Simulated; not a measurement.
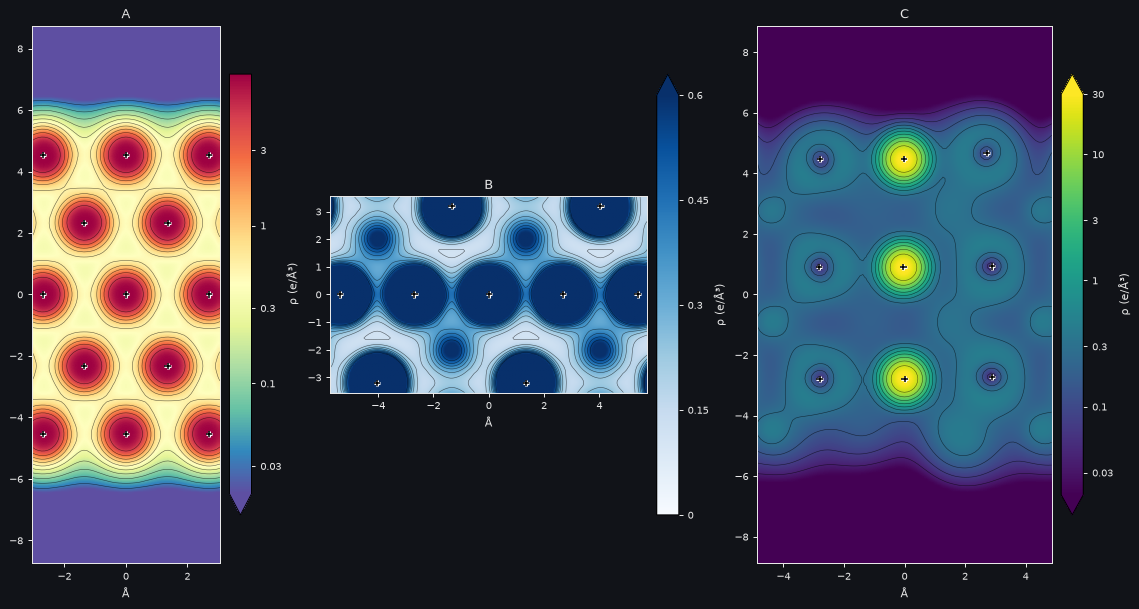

The valence electron density of 3 systems, each on a plane through atoms (crosses mark nuclei in the plane).

These are results of DFT PBEsol, scalar-relativistic, plane waves, PAW, not measurements.

System 1: HfSi$_{2}$ (slab), the (110) plane of the calculation cell, a cut from vacuum to vacuum. Built by placing these elements on a known structure type.

```
CELL_PARAMETERS angstrom
3.65027 0.00000 0.00000
-1.82514 7.17168 0.00000
0.00000 0.00000 24.08921
ATOMIC_POSITIONS crystal
Hf 0.39712 0.79395 0.31437
Si 0.03928 0.07855 0.30590
Si 0.75220 0.50441 0.31432
Hf 0.60106 0.20227 0.38420
Si 0.94485 0.88991 0.38698
Si 0.25006 0.49993 0.38443
Hf 0.39608 0.79189 0.46276
Si 0.05519 0.11050 0.46157
Si 0.74931 0.49844 0.46244
Hf 0.60392 0.20811 0.53724
Si 0.94481 0.88950 0.53843
Si 0.25069 0.50156 0.53756
Hf 0.39894 0.79773 0.61580
Si 0.05515 0.11009 0.61302
Si 0.74994 0.50007 0.61557
Hf 0.60288 0.20605 0.68563
Si 0.96072 0.92145 0.69410
Si 0.24780 0.49559 0.68568
```

System 2: LaPt$_{5}$, the (101) plane of the conventional cell. Space group P6/mmm; a generated structure, not necessarily the stable one; built by placing these elements on a known structure type; computed without spin polarisation.

```
CELL_PARAMETERS angstrom
5.38081 0.00000 0.00000
-2.69041 4.65992 0.00000
0.00000 0.00000 4.37343
ATOMIC_POSITIONS crystal
La 0.00000 0.00000 0.00000
Pt 0.33333 0.66667 0.00000
Pt 0.66667 0.33333 0.00000
Pt 0.50000 0.00000 0.50000
Pt 0.50000 0.50000 0.50000
Pt 0.00000 0.50000 0.50000
```

System 3: Ir (slab), the (010) plane of the calculation cell, a cut from vacuum to vacuum. Computed without spin polarisation.

```cif
data_structure
_symmetry_space_group_name_H-M 'P 1'
_symmetry_Int_Tables_number 1
_cell_length_a 2.7084
_cell_length_b 6.6342
_cell_length_c 24.3821
_cell_angle_alpha 90.000
_cell_angle_beta 90.000
_cell_angle_gamma 90.000
_cell_volume 438.09
loop_
_atom_site_label
_atom_site_type_symbol
_atom_site_fract_x
_atom_site_fract_y
_atom_site_fract_z
_atom_site_occupancy
Ir1 Ir 0.50000 0.65169 0.31370 1
Ir2 Ir 0.00000 0.33148 0.34372 1
Ir3 Ir 0.50000 0.00135 0.36884 1
Ir4 Ir 0.00000 0.66948 0.40436 1
Ir5 Ir 0.50000 0.33117 0.43831 1
Ir6 Ir 0.00000 0.99861 0.46679 1
Ir7 Ir 0.50000 0.66667 0.50000 1
Ir8 Ir 0.00000 0.33472 0.53321 1
Ir9 Ir 0.50000 0.00217 0.56169 1
Ir10 Ir 0.00000 0.66385 0.59564 1
Ir11 Ir 0.50000 0.33198 0.63116 1
Ir12 Ir 0.00000 0.00186 0.65628 1
Ir13 Ir 0.50000 0.68164 0.68630 1
```

Match each panel to its system.

Answer. Panel A is system 3, Ir: the plane holds Ir. Ir–Ir (2.59 Å): ρ is about 0.56 e/Å³ halfway. Panel B is system 2, LaPt$_{5}$: the plane holds La and Pt. Pt–Pt (2.69 Å): ρ is about 0.45 e/Å³ halfway. Panel C is system 1, HfSi$_{2}$: the plane holds Hf and Si.

Wall times: PBEsol cell relaxation (6 atoms), 40 s on 4 threads; PBEsol single point (2 runs, 13 to 18 atoms), 2.3 to 3.4 min each on 4 to 8 threads. They ran on various Arm Neoverse and Intel Xeon processors. Launch command of the longest: `dft run input.yaml --threads 4 --pin off --max-ram 10240MiB --backend cpu --events-out ev --progress --plain --runs-dir out`. Each time covers all that its run computed. The hosts were shared with other jobs. The program was a development build.
